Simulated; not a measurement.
Pb (Fd-3m, No. 227): the end point of a relaxation with DFT PBEsol, scalar-relativistic, plane waves, PAW; the starting structure was generated, so it need not be a known form of this composition.

Space group Fd-3m:1 (No. 227). a = 6.910 Å, b = 6.910 Å, c = 6.910 Å, α = 90.00°, β = 90.00°, γ = 90.00°
```csv
atom,site,symmetry,x,y,z
Pb,8b,-43m,0.5000,0.0000,0.0000
```

What will a Z-contrast image along [001] show? Simulated incoherent Z contrast: every atom adds Z^1.7 spread by a probe of 1.30 Å full width; channelling and multiple scattering are left out. The probe carries 25 % of its weight in a tail 2.5 times as wide. Shot noise was added.

Answer. The columns repeat on a square net with a repeat of 2.44 Å (plane group p4mm). All columns are alike (Pb). The shortest distance between visible columns is 2.44 Å in projection. Along the beam the structure repeats every 6.91 Å (by the cell; the image doesn't show it).

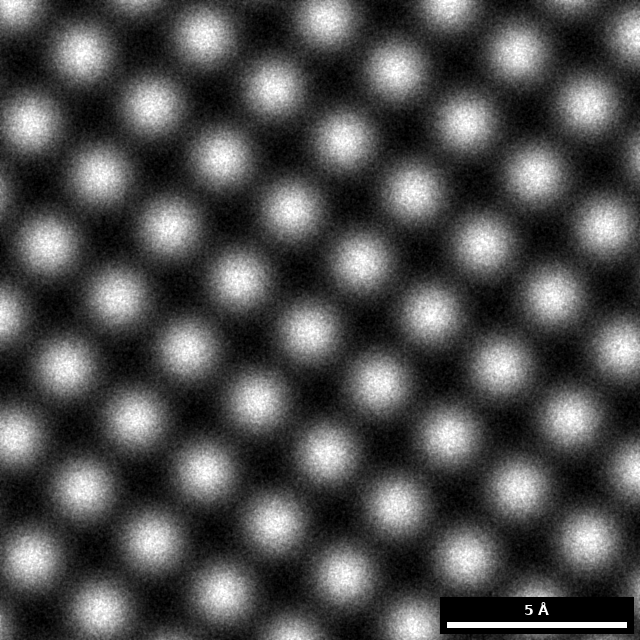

The simulated image.

Timing: the PBEsol cell relaxation behind this (2 atoms in its input) took 26 s of wall time on one thread (processor not recorded). The program was a development build.
